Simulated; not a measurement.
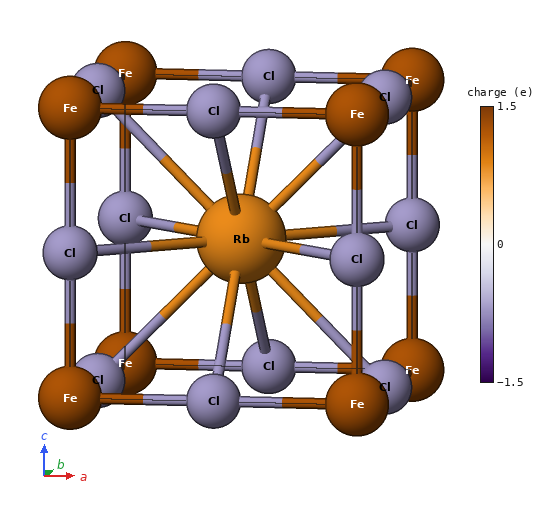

Shown here is a ball-and-stick view of the crystal, taken slightly off an axis. The edges of the simulation cell are marked. The atoms of this RbFeCl3 cell are coloured by their Bader charge.

The calculation used DFT, PAW plane waves, PBEsol+U, spin-orbit, with 420 eV cutoff, 5×5×5 k-mesh, Fermi-Dirac smearing of 0.1 eV, U = 7.15 eV and J = 0.72 eV on Fe d, no moments seeded, so the run stays non-magnetic, spinor wavefunctions.

Q: What charges do the elements carry?

A: Most positive: Fe; most negative: Cl. Charges: about Rb +0.9 e; Fe +1.3 e; Cl -0.7 e.

The geometry is that of a generated cell, made by putting these elements into a known structure type (the compound may or may not exist in this form), without relaxation. It went into a calculation with the program.

Cost: the run behind this (5 atoms in its input) took 2.2 min (wall time) on 2 threads (processor not recorded). The program was a development build.
